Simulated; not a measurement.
Single-point calculation of Sr8Ti8O23 (charge +2) (part 1 of 2)

System: Sr8Ti8O23 (defect cell, 39 atoms in the cell, total charge +2).
Method: DFT, HSE06, PAW, plane waves (unnamed code).

Figures and captions count atoms from 1; the log counts them from 0 in places.

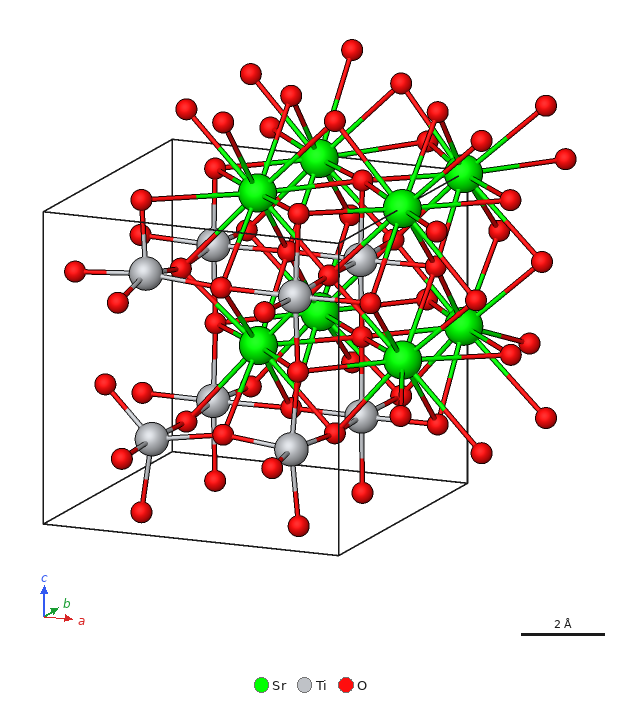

*The structure (ball-and-stick view of the cell of the calculation, seen slightly off an axis; bonded neighbours outside the cell are drawn too).*

### Key numbers

| quantity | value |
| --- | --- |
| outcome | converged |
| electrons treated | 312 |
| free energy | −61503.5144 eV |
| Fermi energy | 10.804 eV |
| largest force (length of the vector) | 0.546 eV/Å |
| hardware | 1 × NVIDIA GB300 Max-Q, 32 threads of Arm Neoverse-V2, 180 GiB of memory available, shared host |
| wall time | 8.1 s (CPU time 24 s) |
| peak memory | 2.6 GiB |

The k-point mesh may be coarse for a cell of this size, so the results may not be converged.

### Input file
```yaml
crystal:
  lattice:
    - [7.782821, 0.000000, 0.000000]
    - [0.000000, 7.782821, 0.000000]
    - [0.000000, 0.000000, 7.782821]
  atoms:
    - { symbol: Sr, position: [0.992202, 0.987358, 0.993450] }
    - { symbol: Sr, position: [0.993306, 0.986023, 0.505273] }
    - { symbol: Sr, position: [0.992774, 0.510401, 0.992375] }
    - { symbol: Sr, position: [0.993318, 0.511755, 0.507031] }
    - { symbol: Sr, position: [0.502935, 0.986686, 0.992786] }
    - { symbol: Sr, position: [0.505807, 0.985390, 0.502586] }
    - { symbol: Sr, position: [0.502683, 0.509342, 0.992973] }
    - { symbol: Sr, position: [0.504914, 0.511103, 0.504309] }
    - { symbol: Ti, position: [0.259779, 0.246584, 0.240791] }
    - { symbol: Ti, position: [0.238033, 0.250175, 0.768229] }
    - { symbol: Ti, position: [0.249485, 0.746669, 0.246555] }
    - { symbol: Ti, position: [0.248617, 0.750431, 0.744660] }
    - { symbol: Ti, position: [0.732061, 0.247313, 0.255886] }
    - { symbol: Ti, position: [0.745281, 0.247217, 0.747056] }
    - { symbol: Ti, position: [0.752018, 0.745147, 0.247775] }
    - { symbol: Ti, position: [0.747869, 0.747227, 0.748399] }
    - { symbol: O, position: [0.222301, 0.251583, 0.001915] }
    - { symbol: O, position: [0.254986, 0.748409, 0.990695] }
    - { symbol: O, position: [0.255338, 0.750779, 0.494916] }
    - { symbol: O, position: [0.754428, 0.252457, 0.011353] }
    - { symbol: O, position: [0.751580, 0.253724, 0.504718] }
    - { symbol: O, position: [0.752366, 0.752022, 0.001680] }
    - { symbol: O, position: [0.750702, 0.750933, 0.501390] }
    - { symbol: O, position: [0.100916, 0.249568, 0.399612] }
    - { symbol: O, position: [0.997571, 0.251527, 0.749789] }
    - { symbol: O, position: [0.007411, 0.751647, 0.246591] }
    - { symbol: O, position: [0.001553, 0.750228, 0.752007] }
    - { symbol: O, position: [0.499422, 0.250978, 0.278343] }
    - { symbol: O, position: [0.492468, 0.250376, 0.748745] }
    - { symbol: O, position: [0.511405, 0.751042, 0.248952] }
    - { symbol: O, position: [0.500669, 0.751287, 0.749611] }
    - { symbol: O, position: [0.265505, 0.000701, 0.235550] }
    - { symbol: O, position: [0.249375, 0.006437, 0.732315] }
    - { symbol: O, position: [0.265992, 0.500134, 0.239065] }
    - { symbol: O, position: [0.250107, 0.493254, 0.728827] }
    - { symbol: O, position: [0.771522, 0.008390, 0.255089] }
    - { symbol: O, position: [0.748857, 0.000763, 0.754146] }
    - { symbol: O, position: [0.770839, 0.495928, 0.253540] }
    - { symbol: O, position: [0.747941, 0.502282, 0.755210] }
  symmetry: { detect: false }
kpoints:
  mp_grid: { grid: [1, 1, 1], shift: [0.25, 0.25, 0.25] }
hamiltonian:
  xc: hse06
total_charge: 2
scf:
  occupations: { method: fermi_dirac, width: 0.01 }
output:
  forces: true
  eigenvalues: true
  populations: true
  charged_corrections: { epsilon: 300 }
  eigenstates: { kpoints: [[0.25, 0.25, 0.25]], e_range: [-6.0, 6.0], localisation: true }
```

Run as:
```bash
dft run in.yaml --threads 32 --pin off --max-ram 171000MiB --runs-dir r --events-out ev --progress --plain --backend cuda --devices 0,
```

### Output
```
Pseudopotentials: kind: paw
Functional definition: HSE06
  parameter a = 0.25
  parameter omega = 0.11/bohr
  exchange = pbe_x - a*pbe_x_sr(omega) + a*exact_x_sr(omega)
  correlation = pbe_c
Crystal: 39 atoms, lattice volume = 471.423 Å³
Basis set: ecut = 420 eV, 9171 PW (Γ), exchange–correlation on 108×108×108 points (8 copies of the dense FFT grid, shifted against one another)
Bands: 195, of which v1, the nominal top of the filled ones, is band 156 counted from 1 (155 counted from 0)
Symmetry: 1 space group operations
k-points: 1
Non-local potential: Sr, projectors of the file, l = 0: 3, l = 1: 2, l = 2: 2
Non-local potential: Ti, projectors of the file, l = 0: 3, l = 1: 2, l = 2: 3, l = 3: 1
Non-local potential: O, projectors of the file, l = 0: 2, l = 1: 2, l = 2: 1
PAW form: soft (Blöchl's): semilocal exchange-correlation on the pseudo side does not see the compensation charge
PAW frozen core: Sr, regenerated for the run's functional, and the local potential with it (the file was generated under x = pbe(κ = 0.804, μ = 0.2195149727645171), c = pbe(β = 0.06672455060314922))
PAW frozen core: Ti, regenerated for the run's functional, and the local potential with it (the file was generated under x = pbe(κ = 0.804, μ = 0.2195149727645171), c = pbe(β = 0.06672455060314922))
PAW frozen core: O, regenerated for the run's functional, and the local potential with it (the file was generated under x = pbe(κ = 0.804, μ = 0.2195149727645171), c = pbe(β = 0.06672455060314922))
PAW one-centre angular grid: Sr, 110 points (default); XC on 64 Gauss nodes
PAW one-centre angular grid: Ti, 590 points (default); XC on 64 Gauss nodes
PAW one-centre angular grid: O, 110 points (default); XC on 96 Gauss nodes
Initial density: superposition of atomic densities (neutral atoms scaled as one to the charged cell's electrons: chi_scale 0, normalization atom), corrected by the library's trained network
Initial wavefunctions: pseudopotential atomic-orbital guess
Functional: x = pbe(κ = 0.804, μ = 0.2195149727645171), c = pbe(β = 0.06672455060314922), warm-up for x = pbe(κ = 0.804, μ = 0.2195149727645171) + 0.25 (exact − pbe) at short range (hse, ω = 0.20786987370883472 Å⁻¹), c = pbe(β = 0.06672455060314922); HSE06 as pw.x's `hse` composes it (authors' and Libxc's form: `xc: wpbeh`)
SCF iter   1: F=—  HF=-61489.559687 eV  |F-HF|=—  |Δ(HF+E_count)|=         —  Δρ=1.11e-2  dr2=4.93e-1  ethr=1.77e-3  ⟨swp⟩=13.0  Hψ=884  notcnv=0
preconditioner: auto → none  [insulator: Δε(μ)=2.688 eV  Ē_g=12.040 eV  σ=0.010 eV  W_gap=1.00  n_scr=122 (ndim 8)  ℏωp=26.0 eV  f_vac=0.003  D(μ)=0.00/eV (n_scr^D=0)]
iter 2 solved again at ethr=1.22e-5 eV; its pass at ethr=1.58e-4 eV (dr2=3.82e-2 eV) is discarded
SCF iter   2: F=—  HF=-61489.440751 eV  |F-HF|=—  |Δ(HF+E_count)|=   1.19e-1  Δρ=3.27e-3  dr2=3.88e-2  ethr=1.22e-5  ⟨swp⟩=3.0  Hψ=988  notcnv=0
SCF iter   3: F=—  HF=-61489.439030 eV  |F-HF|=—  |Δ(HF+E_count)|=   1.72e-3  Δρ=1.31e-3  dr2=5.29e-3  ethr=1.22e-5  ⟨swp⟩=6.0  Hψ=503  notcnv=0
SCF iter   4: F=-61489.441316 eV  HF=-61489.441219 eV  |F-HF|=9.65e-5  |Δ(HF+E_count)|=   2.19e-3  Δρ=2.23e-4  dr2=1.30e-4  ethr=1.70e-6  ⟨swp⟩=8.0  Hψ=526  notcnv=0
SCF 1 stopped early in 4 iterations: F = -61489.441316 eV  dr2 = 1.30e-4
  greatest PAW one-centre occupation: 0.999 electrons in one spin orbital (limit 2), on the Ti atom at site 15 (counted from 0), in its partial waves of l = 0
Initial density: handed on by an earlier stage of this run
Initial wavefunctions: those handed on with the density
Functional: x = pbe(κ = 0.804, μ = 0.2195149727645171) + 0.25 (exact − pbe) at short range (hse, ω = 0.20786987370883472 Å⁻¹), c = pbe(β = 0.06672455060314922); HSE06 as pw.x's `hse` composes it (authors' and Libxc's form: `xc: wpbeh`)
Exchange kernel: α = 0.2500, screened, ω = 0.2079 Å⁻¹, Wigner–Seitz truncation, v(0) = 760.8953 eV·Å³, q-mesh 1×1×1, nearest image of the exchange supercell L = 7.78 Å, pair-density grid 40×40×40, without the augmentation charges, whose exchange is taken in its separable form (sized by the pseudopotential files, 54×54×54 at the most)
Frozen-core exchange: fock
SCF iter   1: F=—  HF=-61504.645756 eV  |F-HF|=—  |Δ(HF+E_count)|=         —  Δρ=2.69e-2  dr2=5.07e0  ethr=4.17e-7  ⟨swp⟩=15.0  Hψ=1188  notcnv=0
preconditioner: auto → none  [insulator: Δε(μ)=5.104 eV  Ē_g=14.952 eV  σ=0.010 eV  W_gap=1.00  n_scr=122 (ndim 8)  ℏωp=26.0 eV  f_vac=0.008  D(μ)=0.00/eV (n_scr^D=0)]
SCF iter   2: F=—  HF=-61504.183588 eV  |F-HF|=—  |Δ(HF+E_count)|=   4.62e-1  Δρ=2.90e-2  dr2=4.25e0  ethr=4.17e-7  ⟨swp⟩=12.0  Hψ=1193  notcnv=0
SCF iter   3: F=—  HF=-61503.334927 eV  |F-HF|=—  |Δ(HF+E_count)|=   8.49e-1  Δρ=4.14e-3  dr2=1.06e-1  ethr=4.17e-7  ⟨swp⟩=10.0  Hψ=1006  notcnv=0  defer=1
SCF iter   4: F=—  HF=-61503.534370 eV  |F-HF|=—  |Δ(HF+E_count)|=   1.99e-1  Δρ=3.37e-3  dr2=7.26e-2  ethr=4.17e-7  ⟨swp⟩=6.0  Hψ=881  notcnv=0
SCF iter   5: F=—  HF=-61503.517682 eV  |F-HF|=—  |Δ(HF+E_count)|=   1.67e-2  Δρ=1.20e-3  dr2=6.61e-3  ethr=4.17e-7  ⟨swp⟩=6.0  Hψ=764  notcnv=0
SCF iter   6: F=—  HF=-61503.519176 eV  |F-HF|=—  |Δ(HF+E_count)|=   1.49e-3  Δρ=7.96e-4  dr2=1.70e-3  ethr=4.17e-7  ⟨swp⟩=5.0  Hψ=663  notcnv=0
SCF iter   7: F=—  HF=-61503.518792 eV  |F-HF|=—  |Δ(HF+E_count)|=   3.84e-4  Δρ=3.03e-4  dr2=3.51e-4  ethr=4.17e-7  ⟨swp⟩=4.0  Hψ=435  notcnv=0
SCF iter   8: F=—  HF=-61503.518738 eV  |F-HF|=—  |Δ(HF+E_count)|=   5.37e-5  Δρ=6.16e-5  dr2=9.49e-5  ethr=9.49e-8  ⟨swp⟩=3.0  Hψ=387  notcnv=0
SCF iter   9: F=—  HF=-61503.519131 eV  |F-HF|=—  |Δ(HF+E_count)|=   3.93e-4  Δρ=2.09e-4  dr2=2.64e-4  ethr=6.22e-9  ⟨swp⟩=5.0  Hψ=620  notcnv=0
SCF iter  10: F=-61503.519071 eV  HF=-61503.519075 eV  |F-HF|=3.68e-6  |Δ(HF+E_count)|=   5.66e-5  Δρ=4.11e-5  dr2=9.84e-6  ethr=6.22e-9  ⟨swp⟩=4.0  Hψ=536  notcnv=0
SCF 2 stopped early in 10 iterations: F = -61503.519071 eV  dr2 = 9.84e-6
  Residual-converged pass: ⟨swp⟩=4.0  Hψ=545  notcnv=0  max |occ|·‖R‖ = 6.1e-6 eV (tolerance 6.7e-6 eV)  dr2=9.87e-6  dr2_onsite=8.78e-7  max |Δocc| = 0.0e0
  greatest PAW one-centre occupation: 1.000 electrons in one spin orbital (limit 2), on the Ti atom at site 15 (counted from 0), in its partial waves of l = 0
hybrid outer 1: dexx = +2.264e-1 eV, tail = 3.03e-4 eV
SCF iter   1: F=—  HF=-61503.514372 eV  |F-HF|=—  |Δ(HF+E_count)|=         —  Δρ=6.10e-5  dr2=1.09e-5  ethr=4.86e-7  ⟨swp⟩=6.0  Hψ=454  notcnv=0
preconditioner: auto → none  [insulator: Δε(μ)=4.314 eV  Ē_g=14.300 eV  σ=0.010 eV  W_gap=1.00  n_scr=122 (ndim 8)  ℏωp=26.0 eV  f_vac=0.011  D(μ)=0.00/eV (n_scr^D=0)]
SCF iter   2: F=—  HF=-61503.514378 eV  |F-HF|=—  |Δ(HF+E_count)|=   6.33e-6  Δρ=3.14e-5  dr2=4.77e-6  ethr=3.08e-9  ⟨swp⟩=5.0  Hψ=429  notcnv=0
SCF iter   3: F=—  HF=-61503.514377 eV  |F-HF|=—  |Δ(HF+E_count)|=   7.66e-7  Δρ=1.27e-5  dr2=4.04e-7  ethr=1.40e-9  ⟨swp⟩=5.0  Hψ=371  notcnv=0
SCF iter   4: F=—  HF=-61503.514378 eV  |F-HF|=—  |Δ(HF+E_count)|=   3.61e-7  Δρ=9.59e-6  dr2=4.71e-7  ethr=1.20e-10  ⟨swp⟩=6.0  Hψ=578  notcnv=0
SCF iter   5: F=—  HF=-61503.514378 eV  |F-HF|=—  |Δ(HF+E_count)|=   6.74e-8  Δρ=1.12e-5  dr2=7.35e-7  ethr=1.20e-10  ⟨swp⟩=4.0  Hψ=507  notcnv=0
SCF iter   6: F=—  HF=-61503.514378 eV  |F-HF|=—  |Δ(HF+E_count)|=   1.52e-7  Δρ=4.42e-6  dr2=1.14e-7  ethr=1.20e-10  ⟨swp⟩=3.0  Hψ=385  notcnv=0
SCF iter   7: F=-61503.514377 eV  HF=-61503.514377 eV  |F-HF|=3.16e-9  |Δ(HF+E_count)|=   2.34e-8  Δρ=7.77e-7  dr2=5.05e-9  ethr=3.35e-11  ⟨swp⟩=4.0  Hψ=411  notcnv=0
SCF 3 converged in 7 iterations: F = -61503.514377 eV  dr2 = 5.05e-9
  Residual-converged pass: ⟨swp⟩=3.0  Hψ=435  notcnv=0  max |occ|·‖R‖ = 1.9e-6 eV (tolerance 2.0e-6 eV)  dr2=4.97e-9  dr2_onsite=1.78e-10  max |Δocc| = 0.0e0
```
